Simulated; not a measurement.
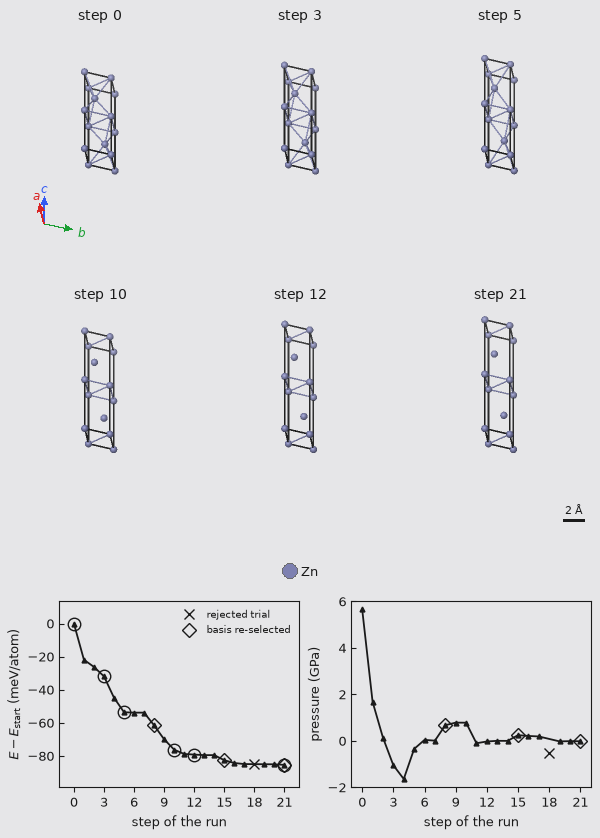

Frames of a relaxation of solid Zn (a generated structure, set up in P6_3/mmc), marked on the history of the run. A ball-and-stick model of the cell of the calculation, seen from a free direction.

Phase: dhcp.

Theory: DFT, BLYP, plane waves (420 eV) with PAW, scalar-relativistic. Settings: plane-wave cutoff 420 eV; k-point mesh 13 × 13 × 4; occupations fermi dirac; smearing width 0.1 eV; no spin polarisation; cell and atoms relaxed; force threshold 0.01 eV/Å; at most 60 steps.

Describe the path.

Answer. No atom moves by more than 0.005 Å relative to the cell. Cell: a = b 2.781 → 2.612 Å (−6.1 %), c 9.083 → 12.873 Å (+41.7 %). Volume +25.0 %. Near-neighbour distances that change, for instance: Zn–Zn 2.781 → 3.554 Å, Zn–Zn 2.781 → 2.612 Å. The space group stays P6_3/mmc (No. 194). Over 17 accepted moves (21 points after the start) the energy falls by 85.3 meV per atom. All forces vanish by symmetry, so only the cell relaxes. The pressure goes from 5.66 to −0.01 GPa. The line search rejected the trial step at point 18 of the run, counted from 0. The SCF was repeated 3 times at an unchanged geometry on a basis and grid sized afresh for the cell, which shifted the energy by 7.7 meV per atom at most. Energy changes below include the shifts from bases selected anew. From step 0 to 3: volume +12.3 %, energy −31.9 meV per atom. From step 3 to 5: volume −1.2 %, energy −21.7 meV per atom. From step 5 to 10: volume +3.1 %, energy −22.6 meV per atom. From step 10 to 12: volume +5.2 %, energy −3.0 meV per atom. From step 12 to 21: volume +3.9 %, energy −6.2 meV per atom.

```
step  E − E(0), meV/atom  pressure, GPa  volume, Å³/atom                      note
   0                0.00           5.66           15.211                          
   1              -21.84           1.69           16.185                          
   2              -26.16           0.14           16.671                          
   3              -31.86          -1.05           17.076                          
   4              -44.77          -1.64           17.269                          
   5              -53.55          -0.34           16.868                          
   6              -53.78           0.05           16.741                          
   7              -53.79           0.01           16.747                          
   8              -61.44           0.68           16.747  same geometry, new basis
   9              -69.89           0.79           17.032                          
  10              -76.13           0.79           17.393                          
  11              -78.76          -0.10           17.992                          
  12              -79.12          -0.02           18.298                          
  13              -79.45           0.01           18.152                          
  14              -79.45           0.00           18.179                          
  15              -82.51           0.25           18.179  same geometry, new basis
  16              -84.21           0.22           18.507                          
  17              -84.85           0.19           19.043                          
  18              -84.52          -0.54           19.181                  rejected
  19              -84.96          -0.02           19.064                          
  20              -84.99          -0.01           19.015                          
  21              -85.34          -0.01           19.015  same geometry, new basis
```

The BLYP relaxation behind this (4 atoms in its input) took 87 s of wall time on 2 threads of Intel Xeon Platinum 8259CL (Skylake/Cascade Lake). The host was shared with other jobs. The program was a development build.
